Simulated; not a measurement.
**Ru: geometry relaxation (part 2 of 2)**

Ru (Fd-3m, 6 atoms in the cell); DFT PBE, scalar-relativistic, plane waves, PAW, no spin polarisation; cutoff 420 eV, 10×10×10 k-mesh, Gaussian smearing of 0.1 eV. The structure was made by a generator, so it may or may not be a known phase.

Geometry of the input (Å; fractional positions):
```
0.0000  3.5291  3.5291
3.5291  0.0000  3.5291
3.5291  3.5291  0.0000
Ru 0.1250  0.1250  0.1250
Ru 0.1250  0.1250  0.6250
Ru 0.1250  0.6250  0.1250
Ru 0.6250  0.1250  0.1250
Ru 0.5000  0.5000  0.5000
Ru 0.7500  0.7500  0.7500
```

## Output, continued
```
--- Per-component energies (eV) ---
  E_band       = -501.321461
  E_kinetic    = 3081.633365
  E_local      = -8313.052145  (includes V_loc(G=0)·N_el)
  E_nonlocal   = 2064.581594
  E_hartree    = 2714.201948
  E_xc         = -1139.341430
  E_vxc        = -1429.944437  (∫ρ·V_xc dr)
  E_paw        = -20766.498963  (= ΣΔE_a)
  E_vpaw       = -1332.942709  (= ΣTr[D̂ρ^β])
  E_aug_tail   = -0.001023  (compensation charges beyond the density's cutoff)
  E_ewald      = -12909.845969
  E_smearing   = -0.060263  (= −TS)
  E_closure    = -0.000000  (closes the sum)
  Σ components = -35268.382886   (vs F -35268.382886, Δ=0.00e0)
--- Forces (eV/Å), atoms counted from 1 ---
  atom   1  Ru     0.00000000    -0.00000000    -0.00000000
  atom   2  Ru     0.00000000    -0.00000000     0.00000000
  atom   3  Ru     0.00000000    -0.00000000    -0.00000000
  atom   4  Ru     0.00000000    -0.00000000    -0.00000000
  atom   5  Ru    -0.00000000     0.00000000     0.00000000
  atom   6  Ru    -0.00000000    -0.00000000    -0.00000000
  max |Σ_I F_I| component: 3.47e-18 eV/Å
--- Stress (GPa, compression-positive) ---
       -0.000545      -0.000000       0.000000
       -0.000000      -0.000545      -0.000000
        0.000000      -0.000000      -0.000545
  P = ⅓ Tr σ = -0.0005 GPa (-0.005 kbar)
--- Band table (eV; the first three rows and the last of 47) ---
  k-point 0: bands = ["-51.7307", "-51.4485", "-51.4485", "-51.4485", "-51.1855", "-51.1675", "-22.8969", "-22.0000", "-22.0000", "-22.0000", "-21.6718", "-21.6718", "-21.1784", "-21.1784", "-21.1784", "-21.1484", "-21.1484", "-21.1484", "-21.0777", "-21.0777", "-21.0777", "-20.9634", "-20.9634", "-20.9634", "13.5062", "14.3434", "15.6544", "15.6544", "15.6544", "17.0007", "17.0007", "17.0007", "17.0042", "17.0042", "18.7023", "18.7023", "19.6565", "19.6565", "19.6565", "19.6995", "19.6995", "19.6995", "20.1999", "20.1999", "21.3652", "21.3652", "21.3652", "22.2176", "22.2176", "22.2176", "22.8288", "22.8288", "24.3969", "24.4869", "24.4869", "24.4869", "26.3969", "26.3969"]
  k-point 1: bands = ["-51.7255", "-51.4537", "-51.4485", "-51.4485", "-51.1853", "-51.1679", "-22.8712", "-21.9933", "-21.9879", "-21.9879", "-21.6689", "-21.6689", "-21.1857", "-21.1775", "-21.1775", "-21.1510", "-21.1482", "-21.1482", "-21.0902", "-21.0902", "-21.0776", "-20.9909", "-20.9684", "-20.9684", "13.6175", "14.4451", "15.6906", "15.7234", "15.7234", "16.9207", "17.0126", "17.0126", "17.0620", "17.0620", "18.7280", "18.7280", "19.5511", "19.5808", "19.5808", "19.7014", "19.7014", "19.7169", "20.1853", "20.1853", "21.3516", "21.3895", "21.3895", "21.9825", "22.2366", "22.2366", "22.7173", "22.7173", "24.1624", "24.1624", "24.4868", "24.4991", "25.8350", "26.5923"]
  k-point 2: bands = ["-51.7110", "-51.4685", "-51.4485", "-51.4485", "-51.1847", "-51.1690", "-22.8004", "-21.9711", "-21.9566", "-21.9566", "-21.6562", "-21.6562", "-21.2340", "-21.1883", "-21.1883", "-21.1559", "-21.1559", "-21.1445", "-21.1068", "-21.1068", "-21.0776", "-21.0549", "-20.9814", "-20.9814", "13.9217", "14.7409", "15.7812", "15.9116", "15.9116", "16.7582", "17.0577", "17.0577", "17.2310", "17.2310", "18.7586", "18.7586", "19.2237", "19.4011", "19.4011", "19.7150", "19.7150", "19.7957", "20.1255", "20.1255", "21.3163", "21.3535", "21.4823", "21.4823", "22.2219", "22.2219", "22.4736", "22.4736", "23.5154", "23.5154", "24.2591", "24.4865", "25.1984", "26.7550"]
  k-point 46: bands = ["-51.5897", "-51.5897", "-51.4490", "-51.4490", "-51.1778", "-51.1778", "-22.2310", "-22.2310", "-21.7193", "-21.7193", "-21.5533", "-21.5533", "-21.5180", "-21.5180", "-21.2541", "-21.2541", "-21.1530", "-21.1530", "-21.1193", "-21.1193", "-21.1005", "-21.1005", "-21.0795", "-21.0795", "16.2310", "16.2310", "16.4306", "16.4306", "16.8888", "16.8888", "17.2666", "17.2666", "17.8223", "17.8223", "18.0259", "18.0259", "18.5256", "18.5256", "19.1181", "19.1181", "19.2125", "19.2125", "20.2892", "20.2892", "20.8040", "20.8040", "21.0630", "21.0630", "21.7369", "21.7369", "22.0520", "22.0520", "22.3582", "22.3582", "22.9092", "22.9092", "23.7876", "23.7876"]
--- Relaxed structure (3 steps of the walk, 2 accepted, 1 SCFs on fresh bases) ---
  F+E_penalty+E_count = -35268.38288559 eV   max|allowed force component| = 2.939e-17 eV/Å   (the final SCF, on the basis selected at the relaxed cell)
  cell:  # Å, volume = 87.9501 Å³
    - [5.09537203289559e-35, 3.529681518186174, 3.529681518186174]
    - [3.529681518186174, 9.394592185651244e-35, 3.529681518186174]
    - [3.529681518186174, 3.529681518186174, -6.369215041119485e-36]
  atoms:
    - { symbol: Ru, position: [0.12499999999999999, 0.12499999999999999, 0.12499999999999999] }
    - { symbol: Ru, position: [0.12499999999999999, 0.12499999999999999, 0.6249999999999999] }
    - { symbol: Ru, position: [0.125, 0.6249999999999999, 0.125] }
    - { symbol: Ru, position: [0.6249999999999999, 0.125, 0.125] }
    - { symbol: Ru, position: [0.49999999999999994, 0.49999999999999994, 0.49999999999999994] }
    - { symbol: Ru, position: [0.7499999999999999, 0.7499999999999999, 0.7499999999999999] }
```

## Trajectory as extended XYZ (Å, eV, eV/Å), 4 frames, from step=1 to step=4
```
6
Lattice="0.0000 3.5291 3.5291 3.5291 0.0000 3.5291 3.5291 3.5291 0.0000" Properties=species:S:1:pos:R:3:forces:R:3 step=1 energy=-35268.38286 pressure_GPa=0.14
Ru    0.8823    0.8823    0.8823    0.0000   0.0000   0.0000
Ru    2.6468    2.6468    0.8823    0.0000   0.0000   0.0000
Ru    2.6468    0.8823    2.6468    0.0000   0.0000   0.0000
Ru    0.8823    2.6468    2.6468    0.0000   0.0000   0.0000
Ru    3.5291    3.5291    3.5291    0.0000   0.0000   0.0000
Ru    5.2936    5.2936    5.2936    0.0000   0.0000   0.0000
6
Lattice="0.0000 3.5303 3.5303 3.5303 0.0000 3.5303 3.5303 3.5303 0.0000" Properties=species:S:1:pos:R:3:forces:R:3 step=2 energy=-35268.38282 pressure_GPa=-0.14 accepted=F
Ru    0.8826    0.8826    0.8826    0.0000   0.0000   0.0000
Ru    2.6477    2.6477    0.8826    0.0000   0.0000   0.0000
Ru    2.6477    0.8826    2.6477    0.0000   0.0000   0.0000
Ru    0.8826    2.6477    2.6477    0.0000   0.0000   0.0000
Ru    3.5303    3.5303    3.5303    0.0000   0.0000   0.0000
Ru    5.2955    5.2955    5.2955    0.0000   0.0000   0.0000
6
Lattice="0.0000 3.5297 3.5297 3.5297 0.0000 3.5297 3.5297 3.5297 0.0000" Properties=species:S:1:pos:R:3:forces:R:3 step=3 energy=-35268.38286 pressure_GPa=-0.00
Ru    0.8824    0.8824    0.8824    0.0000   0.0000   0.0000
Ru    2.6473    2.6473    0.8824    0.0000   0.0000   0.0000
Ru    2.6473    0.8824    2.6473    0.0000   0.0000   0.0000
Ru    0.8824    2.6473    2.6473    0.0000   0.0000   0.0000
Ru    3.5297    3.5297    3.5297    0.0000   0.0000   0.0000
Ru    5.2945    5.2945    5.2945    0.0000   0.0000   0.0000
6
Lattice="0.0000 3.5297 3.5297 3.5297 0.0000 3.5297 3.5297 3.5297 0.0000" Properties=species:S:1:pos:R:3:forces:R:3 step=4 energy=-35268.38289 pressure_GPa=-0.00
Ru    0.8824    0.8824    0.8824    0.0000   0.0000   0.0000
Ru    2.6473    2.6473    0.8824    0.0000   0.0000   0.0000
Ru    2.6473    0.8824    2.6473    0.0000   0.0000   0.0000
Ru    0.8824    2.6473    2.6473    0.0000   0.0000   0.0000
Ru    3.5297    3.5297    3.5297    0.0000   0.0000   0.0000
Ru    5.2945    5.2945    5.2945    0.0000   0.0000   0.0000
```

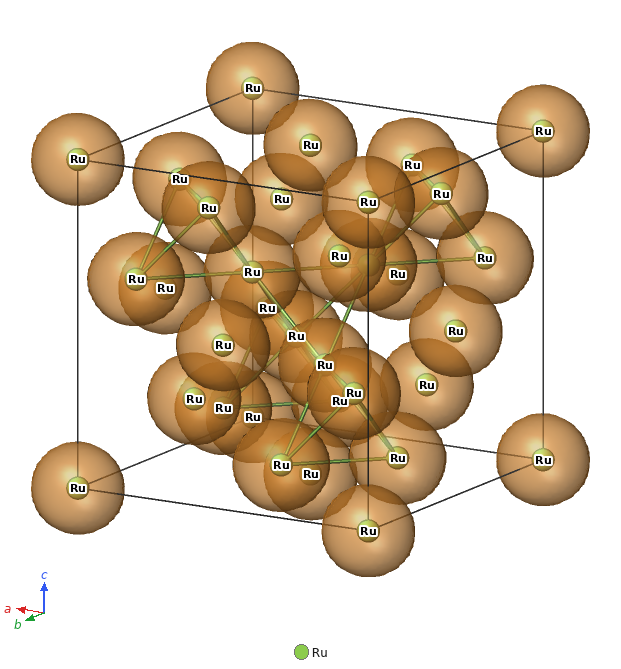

Fig. 1: Isosurface of the valence charge density (pseudo) at 0.8 e/Å³ (orange), seen at an oblique angle. Sticks mark near contacts. The outline is the cell set on symmetry axes. At this value the density breaks into separate islands; it holds about 75 % of the electrons treated as valence (semicore included). It is pinched off along the Ru–Ru (2.50 Å) contacts. On the grid the lowest density along these lines, outside the cores, is 0.55 e/Å³ (Ru–Ru, 2.50 Å). The plotted fields are those of the smooth pseudo-waves, so they aren't physical inside the PAW spheres.

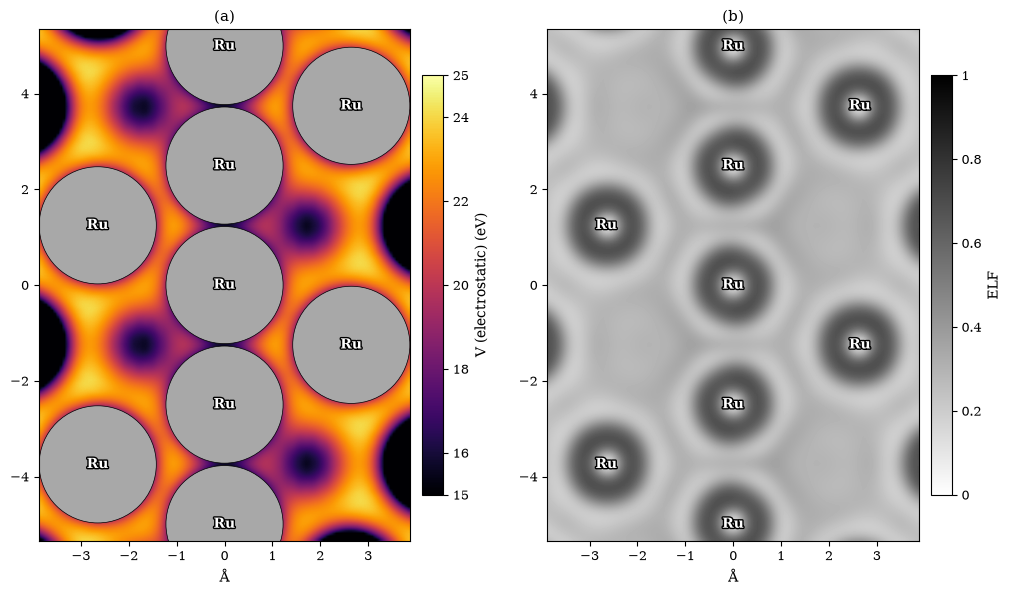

Fig. 2: (a) electrostatic potential (local pseudopotential plus Hartree) felt by an electron; (b) ELF on the (101) plane of the conventional cell. Grey discs, where drawn, cover atomic cores. Ru–Ru (2.50 Å): the ELF is about 0.30 at the midpoint; no shared electron pair. The strong features right at Ru lie inside the PAW spheres (semicore, d or f shells) and say nothing about bonding. Outside the cores the potential energy rises away from the atoms and is highest about 1.7 Å from the nearest atoms; outside the discs it spans about 8 eV, and its zero is arbitrary.

The PBE cell relaxation behind this (6 atoms in its input) needed 1.8 min of wall time on one thread of Arm Neoverse N1, with a peak memory of 0.46 GiB. The command was `dft run input.yaml --threads 1 --pin off --max-ram 2560MiB --backend cpu --events-out ev --progress --plain --runs-dir out`. The host was shared with other jobs. The program was a development build.
